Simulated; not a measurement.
In32As30: several calculations on one system

Part 1: Relaxation

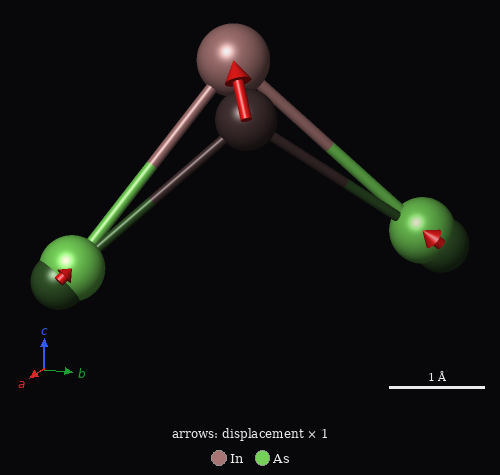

A relaxation of a defect cell of composition In32As30 (cell charge +2). The starting structure is drawn faded, the final one solid; red arrows show the displacements, at their true length.

Style: ball-and-stick. Shown: the atoms within 4.2 Å of the atom that moves most (axes of the cell of the calculation (origin shifted)), slightly off an axis.

These are results of an electronic-structure code, DFT, PBEsol, PAW, plane waves, not measurements. Set-up: plane-wave cutoff 420 eV; k-point mesh 1 × 1 × 1; mesh shifted by (0.25, 0.25, 0.25); no spin polarisation; atoms relaxed in a fixed cell; force threshold 0.03 eV/Å; at most 80 steps.

Question: Atoms of which element are displaced furthest, and by how much?

Answer: Indium: up to 0.68 Å, against 0.27 Å for arsenic.

Question: What did the optimiser do to the structure, and how much energy did it gain?

Answer: Over 8 geometry steps the energy falls by 0.917 eV per cell of the calculation. The largest force component goes from 0.74 to 0.019 eV/Å. The largest move is that of an In atom, 0.68 Å along [−1 −1 2]. Largest moves by element: In 0.68 Å, As 0.27 Å. The lattice vectors keep their values. Among the contacts that change: As–In 2.627 → 2.821 Å, As–In 2.719 → 2.822 Å. Bond angles that change, for instance: As–In–As 108.0° → 89.4°.

Limits of the set-up: the cell is charged, on a uniform background, and energies carry no finite-size correction.

Part 2: Relaxation

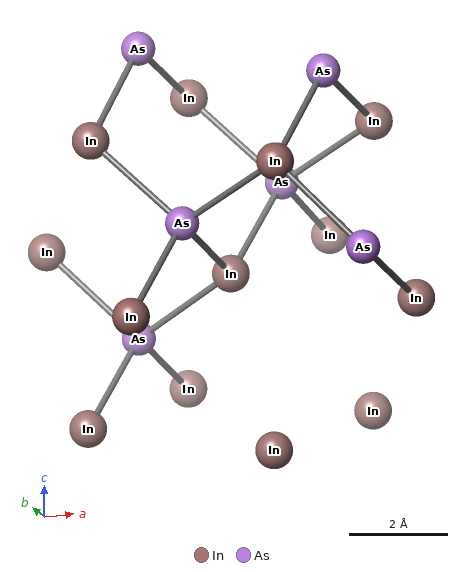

Starting structure of a defect cell of composition In$_{32}$As$_{30}$. A ball-and-stick model of the atoms within 5.0 Å of the atom that moves most (axes of the cell of the calculation (origin shifted)), seen slightly off an axis.

Method: DFT, PBEsol, PAW, plane waves.

Settings: plane-wave cutoff 420 eV; k-point mesh 1 × 1 × 1; mesh shifted by (0.25, 0.25, 0.25); collinear spin; atoms relaxed in a fixed cell; force threshold 0.03 eV/Å; at most 80 steps.

```
CELL_PARAMETERS angstrom
12.17468 0.00000 0.00000
0.00000 12.17468 0.00000
0.00000 0.00000 12.17468
ATOMIC_POSITIONS crystal
In 0.99913 0.99959 0.00216
In 0.00103 0.00162 0.50076
In 0.00119 0.50056 0.00123
In 0.00350 0.50048 0.49527
In 0.50210 0.99999 0.00137
In 0.50043 0.99718 0.49930
In 0.50218 0.49763 0.00317
In 0.50098 0.49897 0.50277
In 0.25066 0.25132 0.00307
In 0.24864 0.24814 0.50036
In 0.25368 0.75014 0.99912
In 0.24889 0.74863 0.50144
In 0.74987 0.24845 0.99745
In 0.75055 0.25372 0.49862
In 0.75143 0.74693 0.00109
In 0.75066 0.74905 0.49963
In 0.25001 0.99942 0.24785
In 0.25155 0.99980 0.75123
In 0.24890 0.49879 0.25332
In 0.24981 0.50216 0.75003
In 0.74606 0.00133 0.25207
In 0.75036 0.00067 0.74772
In 0.75004 0.50305 0.24887
In 0.75070 0.49698 0.75045
In 0.99832 0.24939 0.24948
In 0.99928 0.24492 0.75238
In 0.00182 0.74990 0.24900
In 0.99830 0.74787 0.74917
In 0.50147 0.24901 0.24886
In 0.49976 0.25187 0.75127
In 0.49935 0.74758 0.25099
In 0.50047 0.74982 0.75319
As 0.12430 0.12587 0.12298
As 0.12489 0.12375 0.62564
As 0.12502 0.62593 0.12454
As 0.12556 0.62986 0.62663
As 0.62510 0.12417 0.12880
As 0.62715 0.12548 0.62364
As 0.62564 0.62562 0.12344
As 0.37659 0.37671 0.12498
As 0.37514 0.87518 0.12286
As 0.37664 0.87656 0.62103
As 0.87455 0.37367 0.12370
As 0.87347 0.37558 0.62401
As 0.87481 0.87656 0.12608
As 0.87732 0.87463 0.62196
As 0.37473 0.12448 0.37410
As 0.37365 0.12213 0.87549
As 0.37350 0.62737 0.37188
As 0.37655 0.62336 0.87626
As 0.87620 0.12426 0.37580
As 0.87431 0.12295 0.87735
As 0.87790 0.62313 0.37448
As 0.87362 0.62577 0.87499
As 0.12390 0.37209 0.37256
As 0.12368 0.37388 0.87656
As 0.12326 0.87635 0.37581
As 0.12624 0.87387 0.87514
As 0.62397 0.37550 0.37555
As 0.62084 0.37662 0.87387
As 0.62208 0.87567 0.37375
As 0.62776 0.87383 0.87521
```

### Where does the relaxation end?

The atom that moves furthest is In32 (0.64 Å along [3 −3 −2]). Largest moves by element: In 0.64 Å, As 0.29 Å. The lattice vectors keep their values. Among the contacts that change: In32–As50 2.625 → 2.735 Å, In32–As42 2.691 → 2.780 Å, In32–As62 2.624 → 2.711 Å, In6–As42 2.574 → 2.647 Å. Bond angles that change, for instance: In11–As50–In32 108.0° → 123.8°, In5–As62–In32 108.7° → 124.4°, As42–In32–As50 110.8° → 95.6°. After 14 geometry steps the energy has fallen by 1.394 eV per cell of the calculation. The largest force component goes from 1 to 0.016 eV/Å. The program noted that the starting moments weren't kept.

After the run, drawn alike:

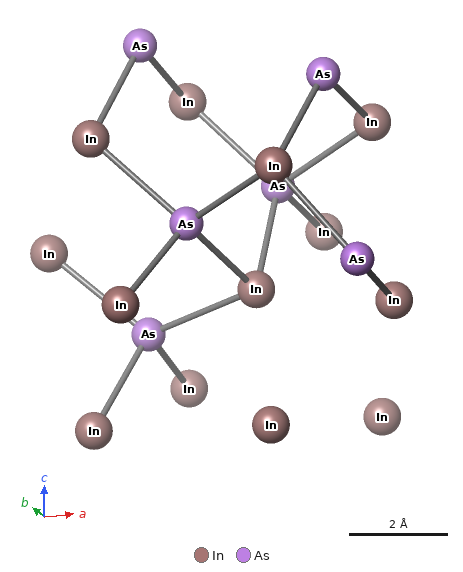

Part 3: Defect

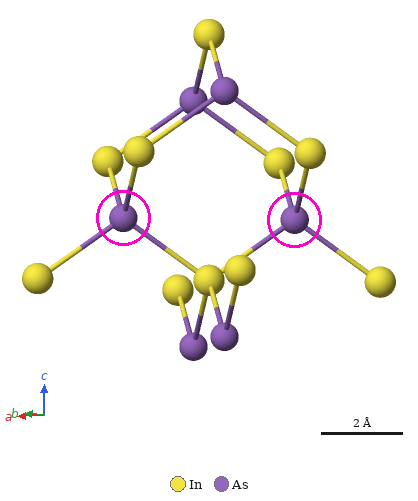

Perfect InAs. The picture is a ball-and-stick view of the atoms within 4.6 Å of one point, seen from a free direction.

Theory: DFT, PBEsol, PAW, plane waves. Settings: plane-wave cutoff 420 eV; k-point mesh 1 × 1 × 1; mesh shifted by (0.25, 0.25, 0.25); collinear spin. Fermi-Dirac smearing of 0.01 eV. A uniform background neutralises the charged cell. The axes drawn are those of the host's conventional cell.

Two arsenic atoms are taken out (a divacancy), the two sites 4.3 Å apart at the ringed places, in charge state +1. The supercell has 64 sites, and the atoms are relaxed at the host's cell.

Q: Predict the relaxed surroundings of the defect.

A: One site: around the empty As site the host had 4 In at 2.64 Å; after relaxation the nearest atoms are 3 In at 2.16 to 2.33 Å. The other site: around the empty As site the host had 4 In at 2.64 Å; after relaxation the nearest atoms are 3 In at 2.32 to 2.47 Å. Of the host's atoms, an indium atom moves furthest from its site, by 0.62 Å. The cell's net moment is 0.99 μB.

The relaxed defect, seen from the same direction:

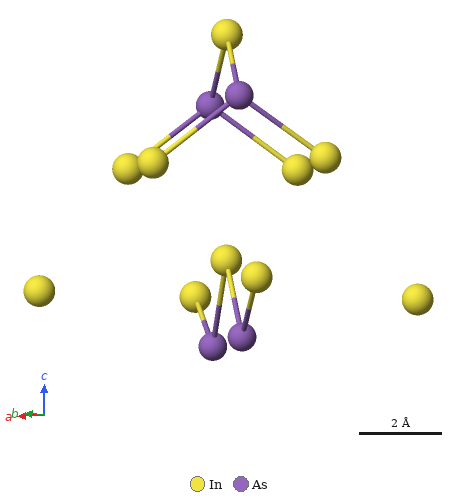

Limits of the set-up: the cell is charged, on a uniform background, and energies carry no finite-size correction.

Part 4: Defect

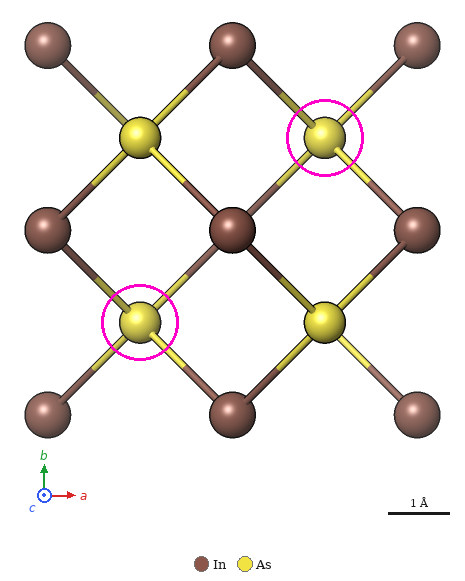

Perfect InAs. A ball-and-stick model of the atoms within 4.6 Å of one point, seen along the c axis.

Theory: DFT, PBEsol, PAW, plane waves. Settings: plane-wave cutoff 420 eV; k-point mesh 1 × 1 × 1; mesh shifted by (0.25, 0.25, 0.25); collinear spin. Fermi-Dirac smearing of 0.01 eV. The axes drawn are those of the host's conventional cell.

Two arsenic atoms are taken out (a divacancy), the two sites 4.3 Å apart at the ringed places, in charge state 0. The supercell has 64 sites, and the atoms are relaxed at the host's cell.

Q: How do the neighbours respond?

A: One site: around the empty As site the host had 4 In at 2.64 Å; after relaxation the nearest atoms are 2 In at 2.04 to 2.22 Å. The other site: around the empty As site the host had 4 In at 2.64 Å; after relaxation the nearest atoms are 3 In at 2.10 to 2.19 Å. Of the host's atoms, an indium atom moves furthest from its site, by 0.63 Å. The cell ends without a net magnetic moment.

The relaxed defect, seen from the same direction:

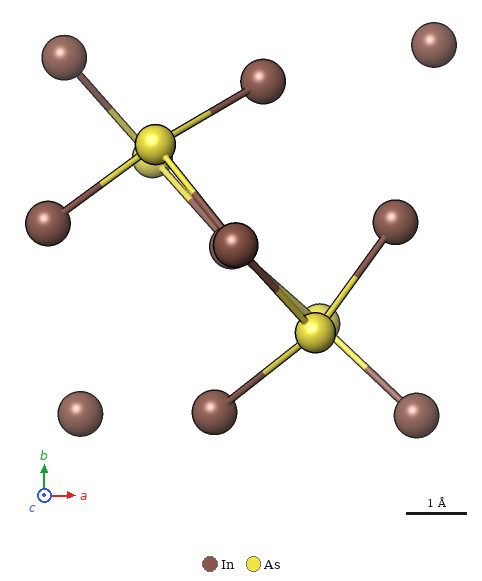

Cost: 3 timed runs behind this (PBEsol relaxation; inputs of 62 atoms) took 18 to 48 s of wall time each, on one NVIDIA GB300 GPU, with 8 threads of Arm Neoverse V2. Launch command: `dft run in.yaml --threads 8 --pin off --max-ram 118750MiB --runs-dir r --events-out ev --progress --plain --backend cuda --devices 0,`. The machines were shared, so the times are rough. The program was a development build.
